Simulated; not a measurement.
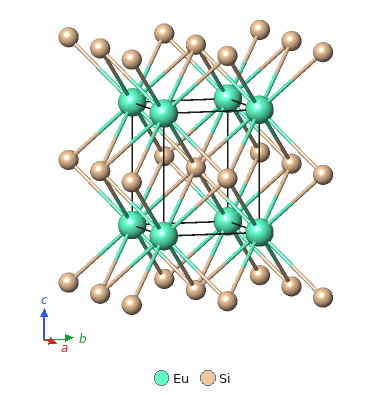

View slightly off an axis, drawn as a ball-and-stick model. The frame is the conventional unit cell; atoms at its boundary are shown with their periodic copies. Atoms just outside the outline that bond to atoms inside are added.

EuSi, CuAu (L1₀) type, space group P4/mmm (No. 123), a = 3.372 Å, b = 3.372 Å, c = 4.136 Å, α = 90.00°, β = 90.00°, γ = 90.00°. The initial geometry was a structure type filled with these elements by a generator (whether the compound takes this form wasn't checked). Earlier steps of the study, as a rule a relaxation of our own, may have changed the cell and positions, so they can lie some per cent off the listed ones. It was run through an electronic-structure code as a DFT input.

This one geometry was computed with an electronic-structure code (DFT, plane waves, PAW) at four levels of theory: PBEsol, PBE with spin-orbit coupling, LDA and r2SCAN.

Which level gives the highest pressure at this volume, and what does that say about its equilibrium volume?

Answer. Highest: r2SCAN (0.8 GPa), which points to the largest equilibrium volume. Lowest, with the smallest volume: LDA (-5.0 GPa). Levels within 0.5 GPa of each other can't be told apart.

How does the band gap change with the level of theory?

Answer. All levels give a metal.

Collect the results in a table.

Answer.
| level | cutoff (eV) | k-mesh of the run's cell | gap (eV) | pressure (GPa) | absolute moment (μB/atom) |
| --- | --- | --- | --- | --- | --- |
| PBEsol | 420 | 10×10×5 | metal | -3.1 | 3.49 |
| PBE with spin-orbit coupling | 420 | 10×10×5 | metal | -0.4 | 3.47 |
| LDA | 420 | 10×10×5 | metal | -5.0 | 3.48 |
| r2SCAN | 500 | 10×10×5 | metal | 0.8 | 3.55 |

Gaps are taken on the k-mesh, the band path or extra points of each run.

Wall times with 4 atoms in the input: LDA single point, 15 s; PBEsol single point, 16 s; r2SCAN single point, 60 s; PBE single point with spin-orbit coupling, 3.2 min. They ran on 2 threads of Arm Neoverse V2. Launch command: `dft run input.yaml --threads 2 --pin off --max-ram 2662MiB --backend cpu --events-out ev --progress --plain --runs-dir out`. This isn't a like-for-like benchmark. The hosts were shared, so the times are rough. The program was a development build.
